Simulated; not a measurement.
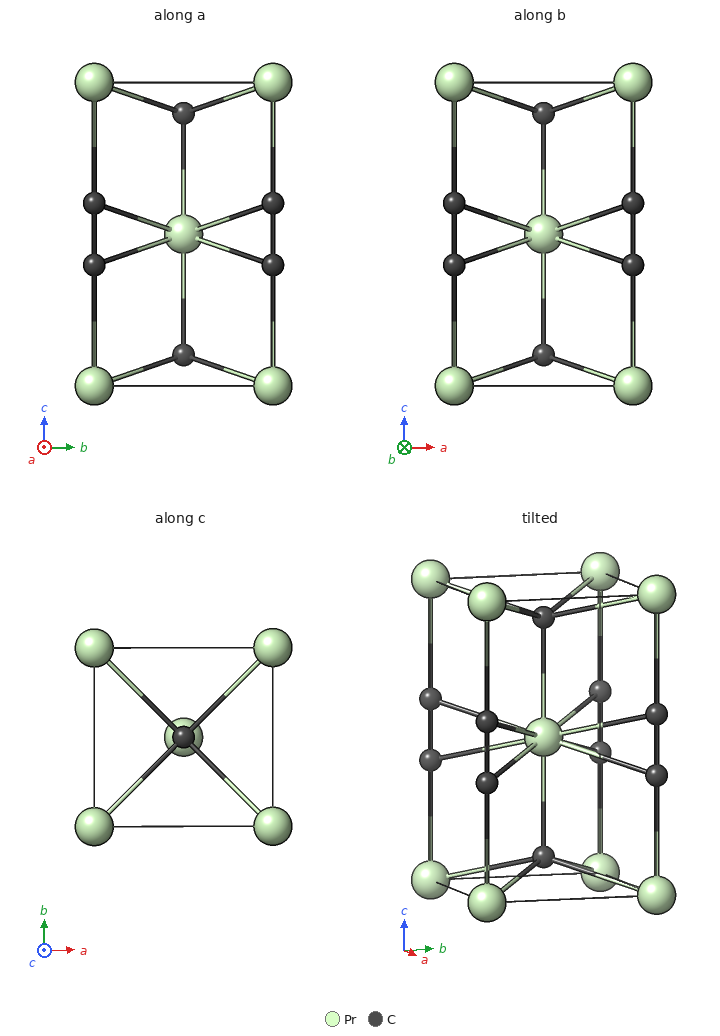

Ball-and-stick representation of a periodic structure, projected along the a axis, along the b axis, along the c axis and slightly off an axis. The drawn cell (a repeat of the simulation cell) is drawn as a box.

Lattice parameters: a = 3.730 Å, b = 3.730 Å, c = 6.340 Å, α = 90.00°, β = 90.00°, γ = 89.86°. Put a along x and b in the xy plane.

Give the structure in the form of a POSCAR file, with free fractional coordinates to two decimals.

Answer.
```
Pr C
1.0
     3.730    0.000    0.000
     0.009    3.730    0.000
     0.000    0.000    6.340
Pr C
2 4
Direct
  0.00 0.00 0.00
  0.50 0.50 0.50
  0.00 0.00 0.40
  0.00 0.00 0.60
  0.50 0.50 0.10
  0.50 0.50 0.90
```

The initial geometry was a structure type filled with these elements by a generator (whether the compound takes this form wasn't checked). It was relaxed at fixed volume with DFT PBE+U, scalar-relativistic, plane waves, PAW.

At this level of theory the run's own cell isn't at rest (compressed, at 11 GPa), so its distances can differ from those at equilibrium, the more so the softer the solid.

Time and hardware: the PBE+U fixed-volume relaxation behind this (3 atoms in its input) took 75 s of wall time on 2 threads of Arm Neoverse V2, with a peak memory of 0.67 GiB. The host was shared with other jobs. The program was a development build.
